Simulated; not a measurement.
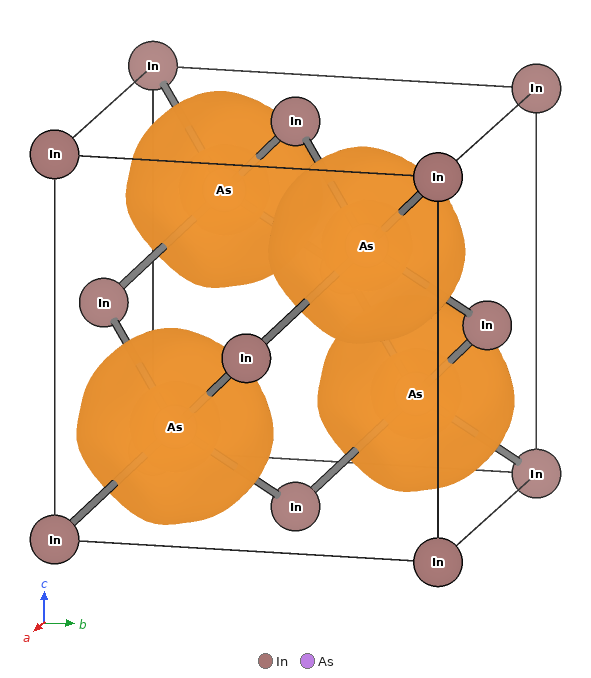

*InAs. Isosurface of the ELF at 0.55 (orange), seen slightly off an axis. Core shells and regions of very low density are left out. Sticks mark near contacts.*

Space group F-43m; a generated structure, not necessarily the stable one; changed on purpose from its base cell (volume × 0.87); computed pressure about 14 GPa in this cell.

Method: DFT r2SCAN, scalar-relativistic, plane waves, PAW.

Core electrons are frozen (PAW), and the valence fields are smoothed inside the atomic spheres.

```
In As
1.0
     5.78321    0.00000    0.00000
     0.00000    0.00000   -5.78321
     0.00000    5.78321    0.00000
In As
4 4
Direct
  0.50000 0.50000 0.00000
  0.00000 0.50000 0.50000
  0.00000 0.00000 0.00000
  0.50000 0.00000 0.50000
  0.25000 0.75000 0.25000
  0.75000 0.75000 0.75000
  0.75000 0.25000 0.25000
  0.25000 0.25000 0.75000
```

Where are the electrons localised?

Answer. At this value the surface marks out four regions wrapped around As (the valence shell of each), counted in one cell of 8 atoms. Regions shared between cells count once. Along the contacts the grid gives the following. In–As (2.50 Å): the ELF peaks at about 0.75 between the atoms.

Time and hardware: the r2SCAN single point behind this (2 atoms in its input) took 8.8 s (wall time) on 4 threads of Arm Neoverse N1, with a peak memory of 0.53 GiB. Launch command: `dft run input.yaml --threads 4 --pin off --max-ram 10240MiB --backend cpu --events-out ev --progress --plain --runs-dir out`. The host was shared, so the time is rough. The program was a development build.
